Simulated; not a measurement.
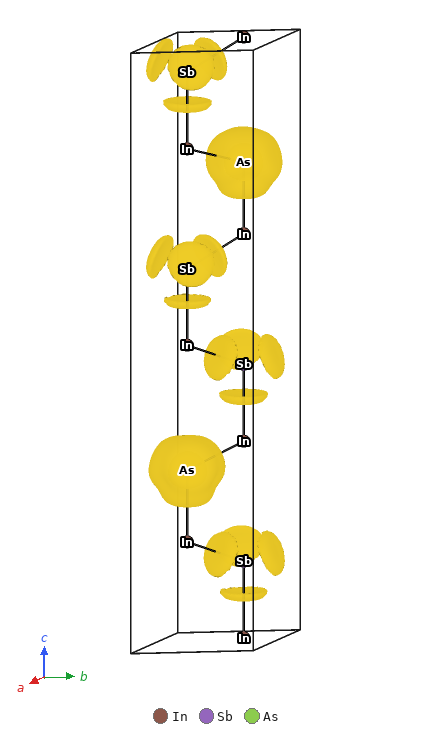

Figure 1: In3Sb2As. Isosurface of the electron localisation function at 0.6 (yellow), seen slightly off an axis. Only the valence region is drawn (cores and ρ < 0.01 e/Å³ removed). Sticks mark near contacts.

Space group P6₃mc; a structure generated by program, which may or may not match a known phase.

Computed with DFT PBE, scalar-relativistic, plane waves, PAW.

Core electrons are frozen (PAW), and the valence fields are smoothed inside the atomic spheres.

Identify the bonds, lone pairs and shells in this picture.

Answer. The ELF exceeds this value in 16 regions between bonded In–Sb atoms and two regions on As in which the atom's valence shell and bonds are merged, counted in one cell of 12 atoms. Regions shared between cells count once.

Values along some short contacts:
In–As (2.69 Å): the ELF peaks at about 0.75 between the atoms. In–Sb (2.83 Å): the ELF peaks at about 0.65 between the atoms.

Timing: the PBE single point behind this (12 atoms in its input) took 3.7 min of wall time on 4 threads of Arm Neoverse V2, with a peak memory of 3.2 GiB. The host was shared with other jobs. The program was a development build.
